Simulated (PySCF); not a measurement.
## Electronic structure of C$_{4}$H$_{9}$NO (SMILES CC(=O)N(C)C) in real space

The calculation's input:

```
{"job": {"kind": "nmr", "xc": "PBE0", "basis": "pcSseg-1", "pop": false}, "charge": 0, "multiplicity": 1}
C      1.965272    -0.061568     0.770971
C      0.928914    -0.027256    -0.320190
O      1.187519    -0.031739    -1.497446
N     -0.432320     0.012413     0.180351
C     -1.174505    -1.176679    -0.224557
C     -1.101090     1.246714    -0.217272
H      1.837971     0.821706     1.417592
H      2.980258    -0.091466     0.354269
H      1.784359    -0.938676     1.413281
H     -0.646037    -2.082770     0.111801
H     -2.164302    -1.166864     0.258090
H     -1.317821    -1.248328    -1.322265
H     -0.519157     2.117128     0.124957
H     -1.239056     1.333725    -1.314556
H     -2.090004     1.293661     0.264976
```

Launched as:

```sh
OMP_NUM_THREADS=1 python ens_run.py task.json out
```

Geometry: B3LYP-D3(BJ)/def2-SVP.

Method: PySCF 2.14.0, PBE0/pcSseg-1, SCF density, gas phase, non-relativistic.

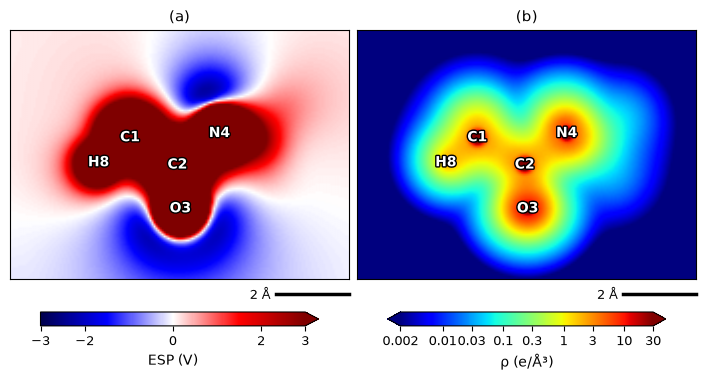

Figure 1. (a) molecular electrostatic potential; (b) electron density on the plane of atoms O3, C2 and N4.

**Describe what can be read from this map.**

- The section cuts through C, O, N and H sites.
- C–O (1.21 Å): ρ at the midpoint is about 3.3 e/Å³.
- C–N (1.45 Å): ρ at the midpoint is about 2 e/Å³.
- C–C (1.51 Å): ρ at the midpoint is about 1.7 e/Å³.
- C–H (1.10 Å): ρ at the midpoint is about 2 e/Å³.
- In this plane, outside the dense part of the molecule, the potential is most negative (−2.3 V) near N4.

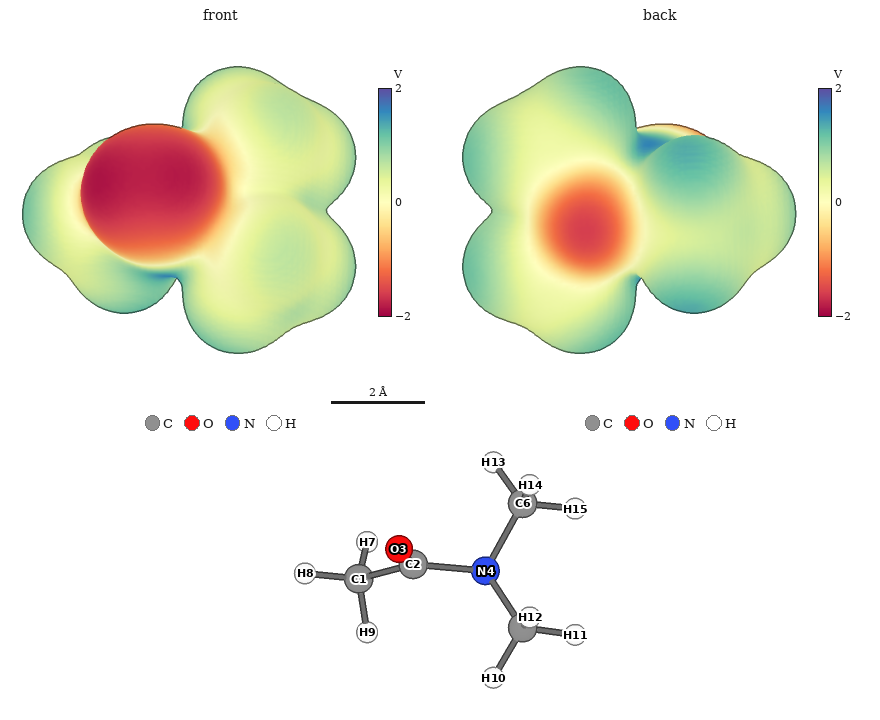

Figure 2. The molecular electrostatic potential painted on the density surface at 0.004 e/bohr³, seen from the front and from behind; the colour scale runs from red (negative) to blue (positive). The bare structure is drawn below in the same view.

**Which sites attract a positive test charge, and which a negative one?**

A positive charge is drawn to the negative regions and a negative charge to the positive ones. The most negative region (about −1.8 V, or −42 kcal/mol for a unit charge) lies over O3, the most positive (about +1.5 V, or +35 kcal/mol for a unit charge) over the π face of C2. O3 is a likely acceptor of a hydrogen bond.

**What dipole moment does the calculation give?**

Its dipole moment is 2.05 D.

Cost: the PBE0/pcSseg-1 NMR shielding run behind this (15 atoms in its input) took 21 s on one thread of Intel Xeon Platinum 8488C, with a peak memory of 0.73 GiB. The host was shared, so the time is rough.
